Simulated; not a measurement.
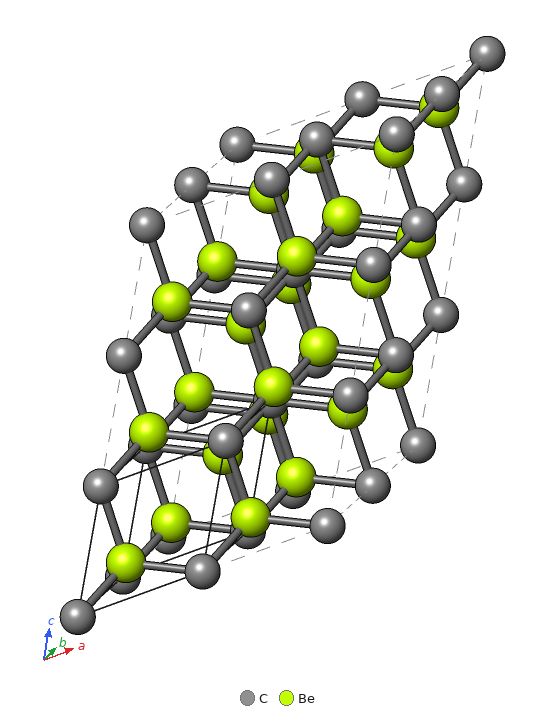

A ball-and-stick picture of a crystal structure, seen slightly off an axis. The simulation cell (solid box) is repeated to 2×2×3 cells.

The input file of the run:
```yaml
crystal:
  lattice:
    - [0.0, 2.2019669628, 2.1595749849]
    - [2.2019669628, 0.0, 2.1595749849]
    - [2.2019669628, 2.2019669628, 0.0]
  atoms:
    - { symbol: C, position: [0.0, 0.0, 0.0] }
    - { symbol: Be, position: [0.25, 0.25, 0.25] }
    - { symbol: Be, position: [0.75, 0.75, 0.75] }
kpoints:
  mp_grid: { grid: [8, 8, 8] }
  band_path:
    path:
      - [0.0, 0.0, 0.0]
      - [0.5, 0.0, 0.5]
      - [0.625, 0.25, 0.625]
      - [0.375, 0.375, 0.75]
      - [0.5, 0.5, 0.5]
      - [0.5, 0.25, 0.75]
    npoints: 1
hamiltonian:
  xc: hse06
scf:
  occupations: { method: fixed }
  n_extra_bands: 4
output:
  forces: true
  stress: true
  eigenvalues: true
```

Theory: DFT, HSE06, plane waves, PAW. Numerical settings: a basis cut at 420 eV, an 8×8×8 grid in reciprocal space, no spin polarisation.

Is the electronic structure metallic or gapped?

A semiconductor at this level, with a gap of 1.60 eV, indirect; the smallest direct gap is 4.76 eV.

What is the pressure at this volume?

The computed pressure is -9.4 GPa (stretched: it would shrink). The stress isn't hydrostatic: its largest component is 13.0 GPa in size.

The structure was taken from a structure type filled with these elements by a generator (whether the compound takes this form wasn't checked). The cell was then strained or its atoms displaced on purpose. It was run through an electronic-structure code as a DFT input.

At this level of theory the cell isn't at rest (stretched, at -9 GPa), so its distances can differ from those at equilibrium, the more so the softer the solid.

Run time: the HSE06 single point behind this (3 atoms in its input) needed 18 s on 4 threads (processor not recorded). The program was a development build.
